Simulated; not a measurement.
Consider Cr.

Input file:

```
crystal:
  lattice:
    - [2.9801889399, 0.0, 0.0]
    - [0.0, 2.9801889399, 0.0]
    - [0.0, 0.0, 2.9812806668]
  atoms:
    - { symbol: Cr, position: [1.0, 0.0, 0.0], spin: -1.418 }
    - { symbol: Cr, position: [0.5, 0.5, 0.5], spin: 1.418 }
hamiltonian:
  xc: rpbe
  pseudopotentials:
    kind: paw
    paw:
      Cr: "pseudopotentials/Cr.paw"
basis:
  ecutwfc: 420
  fft_grid_basis: typed
kpoints:
  mp_grid: { grid: [12, 12, 12], shift: [0, 0, 0] }
magnetization:
  spin_polarized: true
scf:
  occupations: { method: fermi_dirac, width: 0.05 }
  lower_state_search: "off"
output:
  stress: true
  write_density: true
  write_potential: true
  elf: true
  volumetric_format: npy
```

Below, planes, directions and counts refer to the cell of the magnetic structure (a = 2.98 Å, b = 2.98 Å, c = 2.98 Å, α = 90.00°, β = 90.00°, γ = 90.00°).

Space group Im-3m (the run itself found P4/mmm); set up as Cr, fcc; a generated structure, not necessarily the stable one; changed on purpose from its base cell (volume × 1.08); computed pressure about −8 GPa in this cell; spin-polarised.

Level of theory: DFT, RPBE, plane waves (420 eV) with PAW, scalar-relativistic.

> Predict the valence pseudo-density, electron localisation function and spin density between the atoms.

Cr–Cr (2.58 Å): ρ at the midpoint is about 0.31 e/Å³; the ELF is about 0.30 at the midpoint: no localised pair shows between them.
The largest spin moments sit on Cr: +1.9 μB and −1.9 μB in one cell of 2 atoms: antiferromagnetic in this solution, which needn't be the ground state, with every nearest magnetic neighbour opposed. The cell of the calculation (2 atoms) carries 0.0 μB of net spin moment.

> Does the calculation make it a metal, or give it a gap?

It is gapless in this calculation (a metal or semimetal).

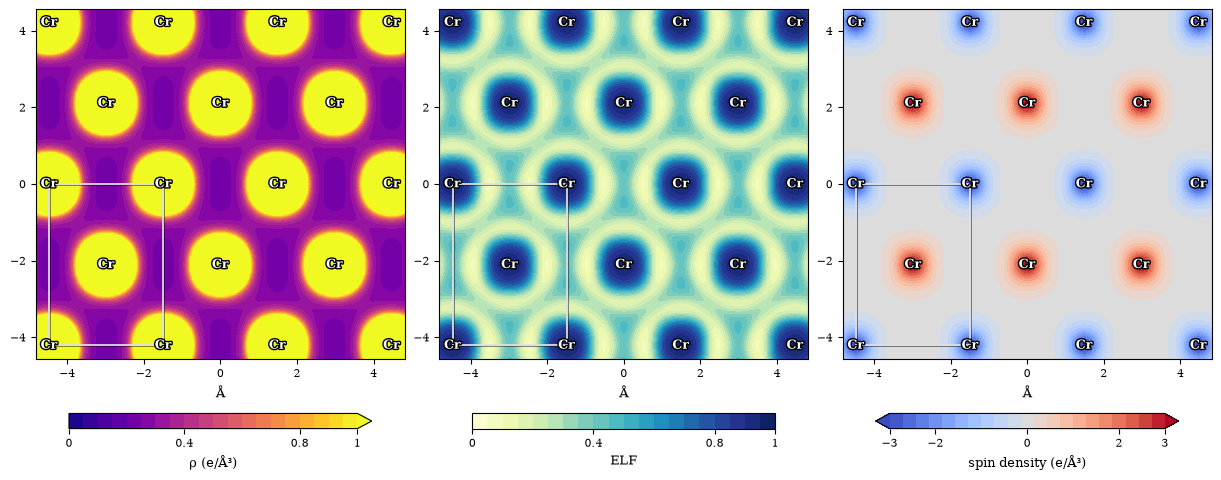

Computed valence pseudo-density, electron localisation function and spin density on the (101) plane of the cell of the magnetic structure, in this order. 

Core electrons are frozen (PAW), and the valence fields are smoothed inside the atomic spheres.

Cost: the RPBE equation of state behind this (2 atoms in its input) took 5 s of wall time on 2 threads (processor not recorded). The program was a development build.
